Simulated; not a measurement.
GdB6: geometry relaxation (part 1 of 2)

GdB6 (Pm-3m, 7 atoms in the cell), computed with DFT PBE, scalar-relativistic, plane waves, PAW, spin-polarised.

The structure was built on a prototype by a generator; it need not be a known phase. Figures and captions count atoms from 1; the log counts them from 0 in places.

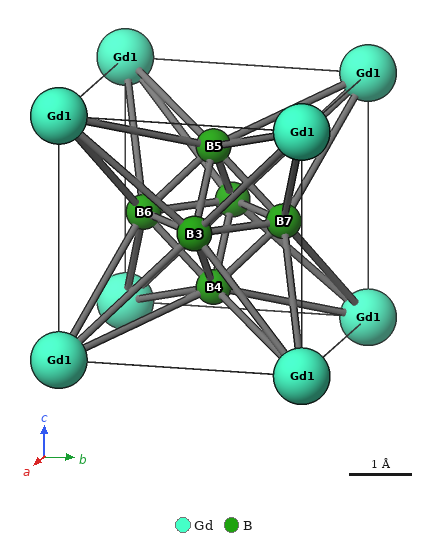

Figure 1. The structure as given in the input (ball-and-stick view of the cell of the calculation, seen slightly off an axis; atoms are numbered from 1 in the order of the input).

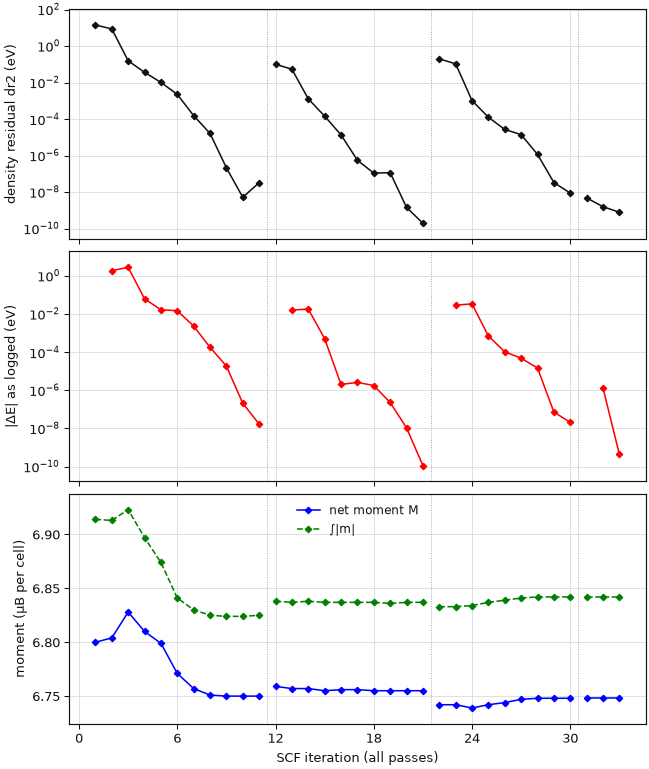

Figure 2. Convergence of the self-consistent field: density residual dr2, size of the energy change and magnetic moment against the SCF iteration. The dotted lines part the SCF passes of the relaxation: geometry steps, rejected trials and re-solves on a re-selected basis. The passes take 11, 10, 9 and 3 iterations. The net moment stays at 6.7 μB per cell.

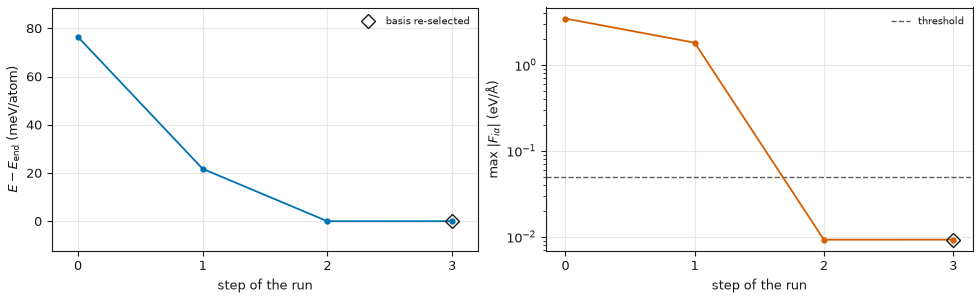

Figure 3. Progress of the relaxation, step by step (the first geometry is step 0 here and step 1 in the log).

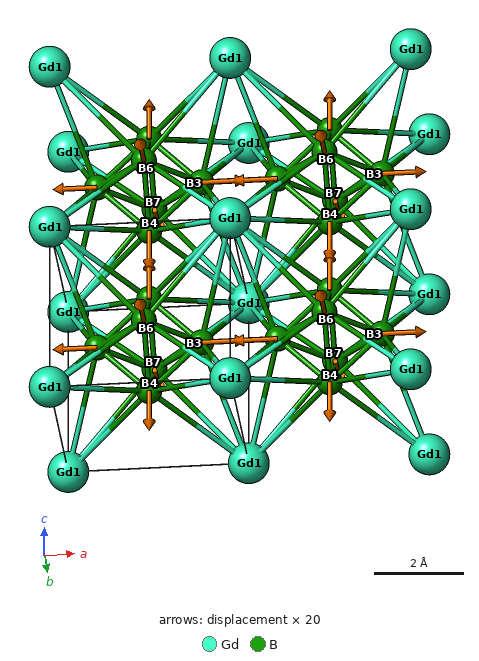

Figure 4. The starting structure with the displacements as orange arrows, magnified 20 times (ball-and-stick view of the cell of the calculation, repeated 2 × 1 × 2, seen at an oblique angle). The largest moves relative to the cell, 0.051 Å, are those of B2, B3, B4, B5, B6 and B7. Gd stays in place. The volume changes by −0.1 %, with a = b = c 4.112 → 4.110 Å (0.0 %). Among the contacts that change: B2–B3 1.741 → 1.638 Å, B2–B4 1.677 → 1.748 Å, Gd1–B2 3.035 → 3.019 Å. The space group stays Pm-3m (No. 221). After 2 geometry steps the energy has fallen by 76.4 meV per atom. Largest force component: 3.5 eV/Å at the start, 0.0093 eV/Å at the end. Pressure: 5.44 GPa at the start and 0.39 GPa at the end. A last SCF at the same geometry on a re-selected plane-wave basis shifts the energy by +0.0 meV per atom. (Atoms are counted from 1 in the order of the input.)

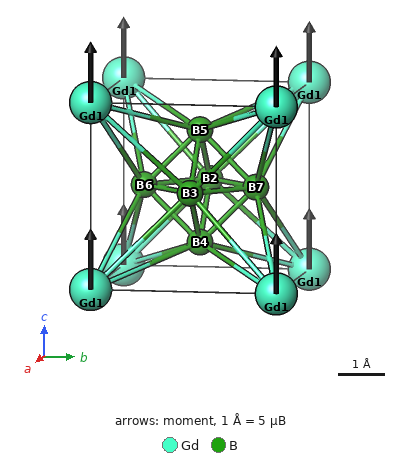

Figure 5. Magnetic moments of the sites as black arrows (ball-and-stick view of the cell of the calculation, seen slightly off an axis; atoms are numbered from 1 in the order of the input); small moments hardly show. The run is collinear, so the axis drawn is arbitrary. Site moments: Gd1 (6.75 μB). They are counted near the atoms and needn't add up to the moment of the cell.

These pictures come from the run below.

Input
```yaml
crystal:
  lattice:
    - [4.112005265, 0.0, 0.0]
    - [0.0, 4.112005265, 0.0]
    - [0.0, 0.0, 4.112005265]
  atoms:
    - { symbol: Gd, position: [0.0, 0.0, 0.0], spin: 7.38 }
    - { symbol: B, position: [0.2117, 0.5, 0.5] }
    - { symbol: B, position: [0.7883, 0.5, 0.5] }
    - { symbol: B, position: [0.5, 0.5, 0.2117] }
    - { symbol: B, position: [0.5, 0.5, 0.7883] }
    - { symbol: B, position: [0.5, 0.2117, 0.5] }
    - { symbol: B, position: [0.5, 0.7883, 0.5] }
basis:
  ecutwfc: 420
kpoints:
  mp_grid: { grid: [6, 6, 6] }
hamiltonian:
  xc: pbe
scf:
  occupations: { method: gaussian, width: 0.1 }
output:
  forces: true
  stress: true
  eigenvalues: true
  populations: true
magnetization:
  spin_polarized: true
relax:
  adjacent_minimum: "off"
  f_tol: 0.05
  max_steps: 80
  cell: { stress_tol: 0.5 }
```

Launched with:
```bash
dft run input.yaml --threads 4 --pin off --max-ram 10240MiB --backend cpu --events-out ev --progress --plain --runs-dir out
```

Output
```
Gd: projections on atomic orbitals take those of the free atom [Kr 4d10] 4f7 5s2 5p6 5d1 6s2, of charge +0.00 (hamiltonian.pseudopotentials.projection_atoms); the dataset's partial waves leave at most 2.5e-4 of an orbital's norm unspanned inside its sphere
Engine: dft, aarch64-unknown-linux-gnu
Pseudopotentials: kind: paw
Pseudopotential: Gd, paw, valence charge 18, recommended cutoff 420 eV (normal), Gd.paw
Pseudopotential: B, paw, valence charge 3, recommended cutoff 420 eV (normal), B.paw
Functional definition: PBE
  parameter kappa = 0.804
  parameter beta = 0.06672455060314922
  exchange = pbe_x(kappa = kappa, mu = beta*pi^2/3)
  correlation = pbe_c(beta = beta)
Crystal: 7 atoms, lattice volume = 69.528 Å³
Basis set: ecut = 420 eV, 1357 PW (Γ), exchange–correlation on 60×60×60 points (8 copies of the dense FFT grid, shifted against one another)
Bands: 29, of which v1, the nominal top of the filled ones, is band 18 counted from 1 (17 counted from 0)
Symmetry: 48 space group operations
Space group: Pm-3m (ITA 221), of the structure as read, at distance tolerance 4.1e-5 Å
Magnetic group: BNS 221.92 (UNI 1594), of the structure as read, at distance tolerance 4.1e-5 Å
k-points: 20 of 216
Non-local potential: Gd, projectors of the file, l = 0: 3, l = 1: 2, l = 2: 2, l = 3: 3
Non-local potential: B, projectors of the file, l = 0: 2, l = 1: 2, l = 2: 1
PAW form: soft (Blöchl's): semilocal exchange-correlation on the pseudo side does not see the compensation charge
PAW one-centre angular grid: Gd, 590 points (default); XC on 64 Gauss nodes
PAW one-centre angular grid: B, 110 points (default); XC on 64 Gauss nodes
Initial density: superposition of atomic densities (chi_scale 0.1, normalization cell, long waves kept (reshape's long-wave potential 0.00 eV rms))
Starting moments: Σ|m| = 7.38 μB on 1 of 7 sites
Initial wavefunctions: pseudopotential atomic-orbital guess
Functional: x = pbe(κ = 0.804, μ = 0.2195149727645171), c = pbe(β = 0.06672455060314922)
SCF iter   1: F=—  HF=-10275.080225 eV  |F-HF|=—  |Δ(HF+E_count)|=         —  Δρ=5.12e-2 (↑4.64e-2 ↓5.12e-2)  dr2=1.42e1  dr2_m=1.71e-1  M=6.800 μB ∫|m|=6.914 μB  β_m=0.30  ethr=3.10e-3  ⟨swp⟩=6.1  Hψ=5450  notcnv=0
Mixer restart at iter 1: flushing history
preconditioner: auto → Kerker (q_TF=auto, 2.445 Å⁻¹)  [metal: Δε(μ)=0.076 eV  Ē_g=12.434 eV  σ=0.100 eV  W_gap=0.41  n_scr=18 (ndim 8)  ℏωp=26.0 eV  f_vac=0.000  D(μ)=1.63/eV (n_scr^D=6)]
spin=Collinear: Kerker preconditioning applied to the charge; magnetization (m = ρ↑ − ρ↓) channel mixes plain (no charge-response kernel on spin).
SCF iter   2: F=—  HF=-10273.221135 eV  |F-HF|=—  |Δ(HF+E_count)|=    1.86e0  Δρ=3.83e-2 (↑3.55e-2 ↓3.83e-2)  dr2=8.64e0  dr2_m=1.02e-1  M=6.804 μB ∫|m|=6.913 μB  β_m=0.65  ethr=3.10e-3  ⟨swp⟩=3.1  Hψ=2270  notcnv=0  defer=114
SCF iter   3: F=—  HF=-10270.426760 eV  |F-HF|=—  |Δ(HF+E_count)|=    2.79e0  Δρ=7.91e-3 (↑7.91e-3 ↓5.94e-3)  dr2=1.55e-1  dr2_m=2.76e-3  M=6.828 μB ∫|m|=6.923 μB  β_m=0.60  ethr=3.10e-3  ⟨swp⟩=4.0  Hψ=2727  notcnv=0  defer=114
SCF iter   4: F=—  HF=-10270.364363 eV  |F-HF|=—  |Δ(HF+E_count)|=   6.24e-2  Δρ=4.34e-3 (↑3.49e-3 ↓4.34e-3)  dr2=3.61e-2  dr2_m=6.57e-4  M=6.810 μB ∫|m|=6.897 μB  β_m=0.71  ethr=4.32e-4  ⟨swp⟩=3.0  Hψ=2645  notcnv=0  defer=147
SCF iter   5: F=—  HF=-10270.381010 eV  |F-HF|=—  |Δ(HF+E_count)|=   1.66e-2  Δρ=2.88e-3 (↑1.49e-3 ↓2.88e-3)  dr2=1.02e-2  dr2_m=1.18e-3  M=6.799 μB ∫|m|=6.874 μB  β_m=0.86  ethr=1.00e-4  ⟨swp⟩=2.1  Hψ=1643  notcnv=0  defer=147
SCF iter   6: F=—  HF=-10270.395864 eV  |F-HF|=—  |Δ(HF+E_count)|=   1.49e-2  Δρ=1.75e-3 (↑4.68e-4 ↓1.75e-3)  dr2=2.23e-3  dr2_m=6.24e-4  M=6.771 μB ∫|m|=6.841 μB  β_m=0.93  ethr=2.85e-5  ⟨swp⟩=2.0  Hψ=1989  notcnv=0  defer=147
SCF iter   7: F=—  HF=-10270.398169 eV  |F-HF|=—  |Δ(HF+E_count)|=   2.31e-3  Δρ=3.88e-4 (↑1.78e-4 ↓3.88e-4)  dr2=1.54e-4  dr2_m=2.83e-5  M=6.757 μB ∫|m|=6.830 μB  β_m=0.96  ethr=6.19e-6  ⟨swp⟩=2.0  Hψ=1998  notcnv=0  defer=147
SCF iter   8: F=—  HF=-10270.398349 eV  |F-HF|=—  |Δ(HF+E_count)|=   1.79e-4  Δρ=1.03e-4 (↑5.29e-5 ↓1.03e-4)  dr2=1.62e-5  dr2_m=1.16e-6  M=6.751 μB ∫|m|=6.825 μB  β_m=0.98  ethr=4.27e-7  ⟨swp⟩=2.1  Hψ=2055  notcnv=0  defer=138
SCF iter   9: F=—  HF=-10270.398367 eV  |F-HF|=—  |Δ(HF+E_count)|=   1.85e-5  Δρ=9.29e-6 (↑9.05e-6 ↓9.29e-6)  dr2=2.13e-7  dr2_m=6.13e-9  M=6.750 μB ∫|m|=6.824 μB  β_m=0.99  ethr=4.51e-8  ⟨swp⟩=2.0  Hψ=1879  notcnv=0  defer=138
SCF iter  10: F=—  HF=-10270.398367 eV  |F-HF|=—  |Δ(HF+E_count)|=   2.08e-7  Δρ=2.00e-6 (↑1.44e-6 ↓2.00e-6)  dr2=5.16e-9  dr2_m=8.24e-10  M=6.750 μB ∫|m|=6.824 μB  β_m=1.00  ethr=5.93e-10  ⟨swp⟩=2.5  Hψ=1894  notcnv=0  defer=138
SCF iter  11: F=-10270.398367 eV  HF=-10270.398367 eV  |F-HF|=3.12e-8  |Δ(HF+E_count)|=   1.71e-8  Δρ=6.60e-6 (↑9.08e-7 ↓6.60e-6)  dr2=3.28e-8  dr2_m=6.64e-9  M=6.750 μB ∫|m|=6.825 μB  ethr=1.43e-11  ⟨swp⟩=9.0  Hψ=5687  notcnv=0
SCF 1 converged in 11 iterations: F = -10270.398367 eV  dr2 = 3.28e-8
  greatest PAW one-centre occupation: 0.999 electrons in one spin orbital (limit 2), on the Gd atom at site 0 (counted from 0), in its partial waves of l = 0
relax step   1: F+E_penalty+E_count = -10270.39836743 eV  Δ(F+E_penalty+E_count) = +0.000e0 eV  max|allowed force component| = 3.467e0 eV/Å  Δτ_max = 0.0000 Å  P = +5.440 GPa  Ω = 69.528 Å³  (11 SCF iters, dr2 threshold 1.00e-7 eV, accepted)
Crystal: 7 atoms, lattice volume = 68.190 Å³
Initial density: handed on by an earlier stage of this run
Starting moments: Σ|m| = 7.38 μB on 1 of 7 sites; this step starts from the density that it was given
Initial wavefunctions: those handed on with the density
iter 1 solved again at ethr=2.78e-4 eV; its pass at ethr=3.10e-3 eV (dr2=1.00e-1 eV) is discarded
SCF iter   1: F=—  HF=-10270.815892 eV  |F-HF|=—  |Δ(HF+E_count)|=         —  Δρ=6.40e-3 (↑5.51e-3 ↓6.40e-3)  dr2=1.00e-1  dr2_m=4.55e-3  M=6.759 μB ∫|m|=6.838 μB  β_m=0.30  ethr=2.78e-4  ⟨swp⟩=1.1  Hψ=6277  notcnv=0
preconditioner: auto → Kerker (q_TF=auto, 2.453 Å⁻¹)  [metal: Δε(μ)=0.063 eV  Ē_g=11.664 eV  σ=0.100 eV  W_gap=0.34  n_scr=18 (ndim 8)  ℏωp=26.2 eV  f_vac=0.000  D(μ)=1.90/eV (n_scr^D=18)]
spin=Collinear: Kerker preconditioning applied to the charge; magnetization (m = ρ↑ − ρ↓) channel mixes plain (no charge-response kernel on spin).
SCF iter   2: F=—  HF=-10270.799911 eV  |F-HF|=—  |Δ(HF+E_count)|=   1.60e-2  Δρ=4.60e-3 (↑4.13e-3 ↓4.60e-3)  dr2=5.36e-2  dr2_m=2.60e-3  M=6.757 μB ∫|m|=6.837 μB  β_m=0.65  ethr=2.78e-4  ⟨swp⟩=1.5  Hψ=1282  notcnv=0
SCF iter   3: F=—  HF=-10270.781710 eV  |F-HF|=—  |Δ(HF+E_count)|=   1.82e-2  Δρ=7.32e-4 (↑5.57e-4 ↓7.32e-4)  dr2=1.28e-3  dr2_m=7.74e-6  M=6.757 μB ∫|m|=6.838 μB  β_m=0.54  ethr=1.49e-4  ⟨swp⟩=2.1  Hψ=1888  notcnv=0
SCF iter   4: F=—  HF=-10270.781205 eV  |F-HF|=—  |Δ(HF+E_count)|=   5.05e-4  Δρ=2.26e-4 (↑2.01e-4 ↓2.26e-4)  dr2=1.44e-4  dr2_m=7.72e-6  M=6.755 μB ∫|m|=6.837 μB  β_m=0.77  ethr=3.57e-6  ⟨swp⟩=2.0  Hψ=2083  notcnv=0
SCF iter   5: F=—  HF=-10270.781203 eV  |F-HF|=—  |Δ(HF+E_count)|=   2.02e-6  Δρ=6.34e-5 (↑5.43e-5 ↓6.34e-5)  dr2=1.35e-5  dr2_m=3.84e-7  M=6.756 μB ∫|m|=6.837 μB  β_m=0.89  ethr=4.00e-7  ⟨swp⟩=2.4  Hψ=1801  notcnv=0
SCF iter   6: F=—  HF=-10270.781200 eV  |F-HF|=—  |Δ(HF+E_count)|=   2.61e-6  Δρ=3.19e-5 (↑1.39e-5 ↓3.19e-5)  dr2=5.55e-7  dr2_m=1.75e-7  M=6.756 μB ∫|m|=6.837 μB  β_m=0.94  ethr=3.74e-8  ⟨swp⟩=2.1  Hψ=1823  notcnv=0
SCF iter   7: F=—  HF=-10270.781202 eV  |F-HF|=—  |Δ(HF+E_count)|=   1.78e-6  Δρ=1.48e-5 (↑5.08e-6 ↓1.48e-5)  dr2=1.09e-7  dr2_m=4.62e-8  M=6.755 μB ∫|m|=6.837 μB  β_m=0.97  ethr=1.54e-9  ⟨swp⟩=2.0  Hψ=1882  notcnv=0
iter 8 did not close the SCF: its close was put off until two iterations running show no level that it waits for move by more than its bar (scf_convergence_deferred on its scf_iter line)
SCF iter   8: F=-10270.781202 eV  HF=-10270.781202 eV  |F-HF|=1.21e-7  |Δ(HF+E_count)|=   2.31e-7  Δρ=1.25e-5 (↑2.44e-6 ↓1.25e-5)  dr2=1.16e-7  dr2_m=2.56e-8  M=6.755 μB ∫|m|=6.836 μB  β_m=0.99  ethr=3.01e-10  ⟨swp⟩=3.9  Hψ=4437  notcnv=0
iter 9 did not close the SCF: its close was put off until two iterations running show no level that it waits for move by more than its bar (scf_convergence_deferred on its scf_iter line)
SCF iter   9: F=-10270.781202 eV  HF=-10270.781202 eV  |F-HF|=1.26e-9  |Δ(HF+E_count)|=   1.08e-8  Δρ=1.11e-6 (↑4.28e-7 ↓1.11e-6)  dr2=1.46e-9  dr2_m=1.24e-10  M=6.755 μB ∫|m|=6.837 μB  β_m=0.99  ethr=3.01e-10  ⟨swp⟩=1.6  Hψ=3063  notcnv=0
SCF iter  10: F=-10270.781202 eV  HF=-10270.781202 eV  |F-HF|=1.42e-10  |Δ(HF+E_count)|=  1.13e-10  Δρ=4.67e-7 (↑1.17e-7 ↓4.67e-7)  dr2=1.95e-10  dr2_m=2.91e-11  M=6.755 μB ∫|m|=6.837 μB  ethr=4.07e-12  ⟨swp⟩=1.0  Hψ=2959  notcnv=0
SCF 2 converged in 10 iterations: F = -10270.781202 eV  dr2 = 1.95e-10
relax step   2: F+E_penalty+E_count = -10270.78120234 eV  Δ(F+E_penalty+E_count) = -3.828e-1 eV  max|allowed force component| = 1.816e0 eV/Å  Δτ_max = 0.0268 Å  P = +5.615 GPa  Ω = 68.190 Å³  energy of the carried Pulay correction = +2.432e-3 eV  (10 SCF iters, dr2 threshold 7.00e-7 eV, accepted)
Crystal: 7 atoms, lattice volume = 69.428 Å³
iter 1 solved again at ethr=5.52e-4 eV; its pass at ethr=3.10e-3 eV (dr2=1.99e-1 eV) is discarded
```

Timing: the PBE cell relaxation behind this (7 atoms in its input) took 7.5 s (wall time) on 4 threads of Arm Neoverse V1, with a peak memory of 0.43 GiB. The host was shared with other jobs. The program was a development build.
